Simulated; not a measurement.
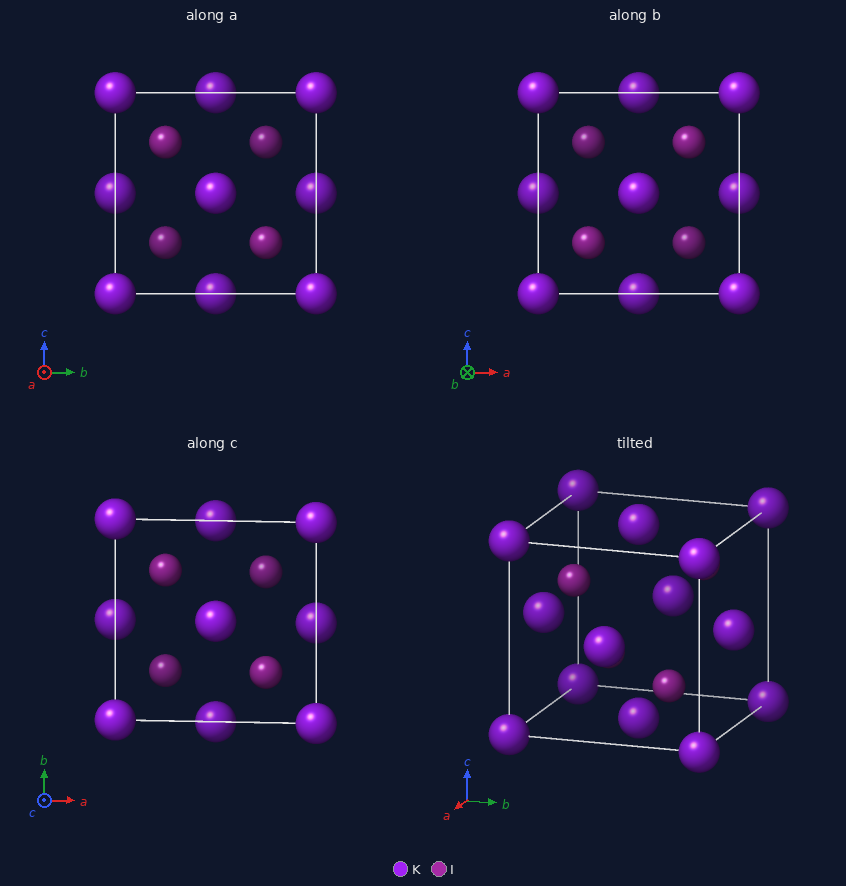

An orthographic spheres-only view of the structure, along the a axis, along the b axis, along the c axis and slightly off an axis. Thin lines show the drawn cell (a repeat of the simulation cell), with boundary atoms drawn in all their periodic places.

Lattice parameters: a = 7.9321 Å, b = 7.9321 Å, c = 7.9318 Å, α = 90.000°, β = 90.000°, γ = 91.008°.

Express the structure as a CIF in P1 with every atom of the cell, with free fractional coordinates to two decimals.

```cif
data_structure
_symmetry_space_group_name_H-M 'P 1'
_symmetry_Int_Tables_number 1
_cell_length_a 7.9321
_cell_length_b 7.9321
_cell_length_c 7.9318
_cell_angle_alpha 90.000
_cell_angle_beta 90.000
_cell_angle_gamma 91.008
_cell_volume 498.98
loop_
_atom_site_label
_atom_site_type_symbol
_atom_site_fract_x
_atom_site_fract_y
_atom_site_fract_z
_atom_site_occupancy
K1 K 0.00 0.00 0.00 1
K2 K 0.50 0.50 0.00 1
K3 K 0.50 0.00 0.50 1
K4 K 0.00 0.50 0.50 1
I1 I 0.25 0.25 0.25 1
I2 I 0.75 0.75 0.25 1
I3 I 0.75 0.25 0.75 1
I4 I 0.25 0.75 0.75 1
```

The cell started as a structure type filled with these elements by a generator (whether the compound takes this form wasn't checked). The cell was then strained or its atoms displaced on purpose. A calculation with the program used it as input.

Time and hardware: the PBE single point behind this (2 atoms in its input) took 3.6 s (wall time) on 4 threads (processor not recorded). The program was a development build.
